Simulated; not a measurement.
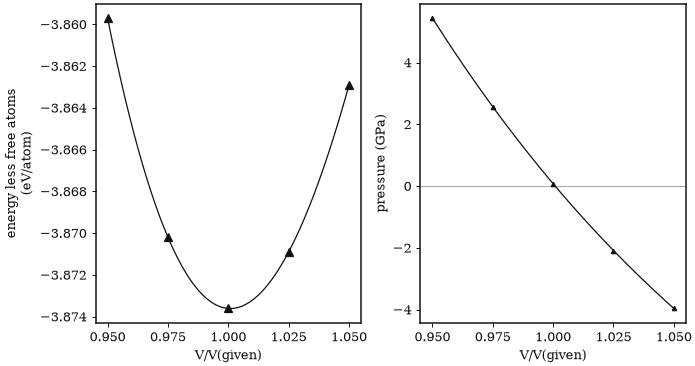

Plotted: energy less free atoms and pressure against V/V(given) for CdO, space group F-43m (No. 216) (cell built by us, not taken from a database).

Cell as given: a = 3.630 Å, b = 3.630 Å, c = 3.630 Å, α = 60.00°, β = 60.00°, γ = 60.00°; 2 atoms.

Method: periodic Kohn-Sham DFT of a crystal at fixed atoms, scaled to the stated factor times the given cell; pressure positive in compression, energy less spherical unpolarised free atoms. Level: PBE.

- method: all-electron LAPW
- relativity: scalar
- k mesh: 13×13×13
- occupations: Fermi–Dirac
- smearing width: 0.05 eV
- basis error target: 0.5 (meV/atom)
- nucleus: Gaussian

V(given) is 16.92 Å³/atom.

**What equilibrium volume and bulk modulus follow from the curve?**

A third-order Birch–Murnaghan fit gives V0 = 16.93 Å³/atom, B0 = 92.2 GPa and B′ = 4.9.

**How does the pressure vary with V/V(given)?**

It falls from 5.439 GPa at V/V(given) 0.950 to −3.963 GPa at 1.050, and changes sign near 1.001.

The computed values:

| V/V(given) | energy less free atoms (eV/atom) | pressure (GPa) |
| --- | --- | --- |
| 0.950 | −3.8597 | 5.439 |
| 0.975 | −3.8702 | 2.568 |
| 1.000 | −3.8736 | 0.077 |
| 1.025 | −3.8709 | −2.086 |
| 1.050 | −3.8629 | −3.963 |

Timing: 5 timed runs behind this (inputs of 2 atoms) needed 34 to 50 s of wall time each (median 36 s), on one thread of Arm Neoverse V2. Launch command: `dft run input.yaml --threads 1 --pin off --max-ram 2048MiB --backend cpu --events-out ev --progress --plain --runs-dir out`. The hosts were shared, and the program was a development build.
